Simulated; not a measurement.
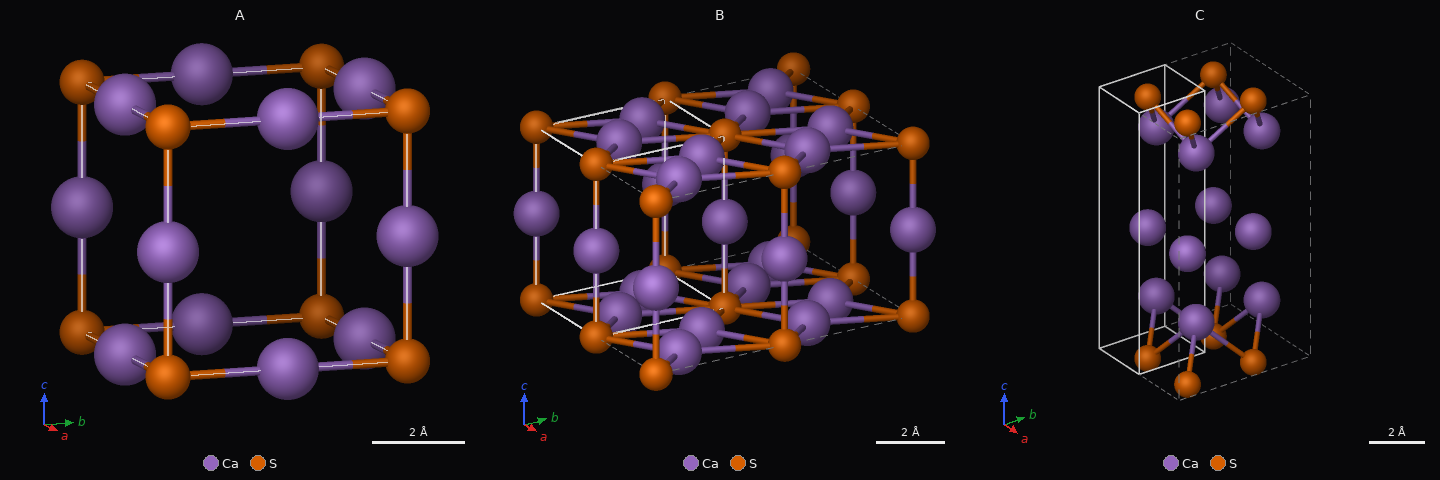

Three structures of Ca$_{3}$S, each relaxed to rest (conventional cells in solid outline, small ones repeated, each panel with its own scale). Method: DFT PBE, scalar-relativistic, plane waves, PAW, without spin polarisation.

### Name the structure in each panel.

A: ReO₃ type, Pm-3m; B: 4 atoms a cell on a primitive hexagonal lattice, P6/mmm; C: 4 atoms a cell on a primitive hexagonal lattice, P-6m2.

### Rank them by energy, lowest first.

C, then A (+356 meV/atom) and B (+461 meV/atom), energies at zero smearing.

### Collect the results in a table.

| panel | structure | E − E(lowest) (meV/atom) | volume (Å³/atom) | gap (eV) |
| --- | --- | --- | --- | --- |
| C | P-6m2 | 0 | 33.2 | metal |
| A | Pm-3m | 356 | 42.8 | metal |
| B | P6/mmm | 461 | 36.2 | metal |

Some of these may be structure types tried for this composition rather than known phases, and the most stable form need not be among them. Gaps are taken on the k-mesh, the band path or extra points of each run.

Run times: 3 timed runs behind this (PBE cell relaxation; inputs of 4 atoms) took 32 to 92 s of wall time each, on one thread of AMD EPYC 9R45 (Zen 5) or Arm Neoverse V1. The hosts were shared with other jobs. The program was a development build.
